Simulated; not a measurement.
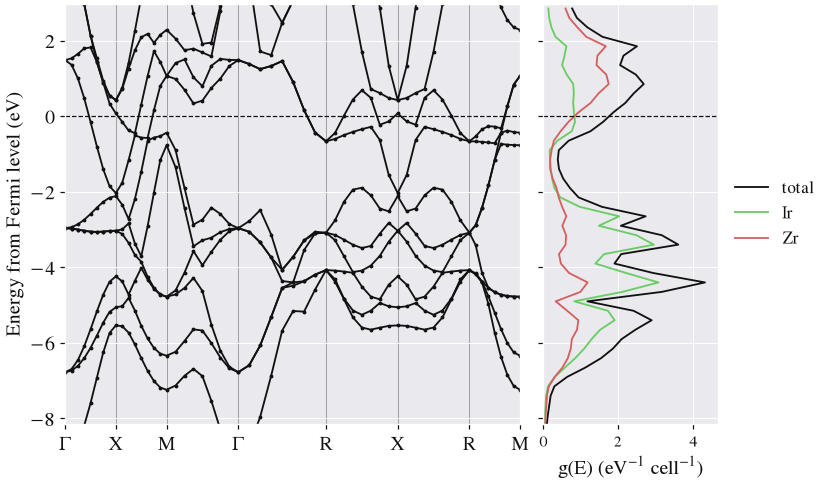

What does this figure show?

Band structure and density of states of ZrIr, space group Pm-3m (No. 221), 2 atoms in the cell, a structure borrowed from another compound. Method: DFT with PBE, PAW plane waves, no spin polarisation, 8×8×8 k mesh, 420 eV cutoff, Methfessel-Paxton smearing of 0.03 eV. Energies are counted from the Fermi level. The path runs straight from each named point to the next. The partial curves are projected on Löwdin-orthogonalised atomic shells.

A metal: 2 bands cross the Fermi level along this path. Bands cross the Fermi level on Γ–X, X–M, Γ–R, R–X, X–R and R–M, and not on M–Γ. At M the nearest levels lie 0.44 eV below and 1.07 eV above the Fermi level. The density of states at the Fermi level is about 1.7 per eV and cell (mean within 0.25 eV), or 0.87 per atom.

The structure was built from a prototype or by substitution, so it need not be a known phase. The cell is at 43 GPa in this functional. Spin-orbit coupling is left out, which matters for Ir.

Cost: the run behind this (2 atoms in its input) took 24 s on one thread (processor not recorded). The program was a development build.
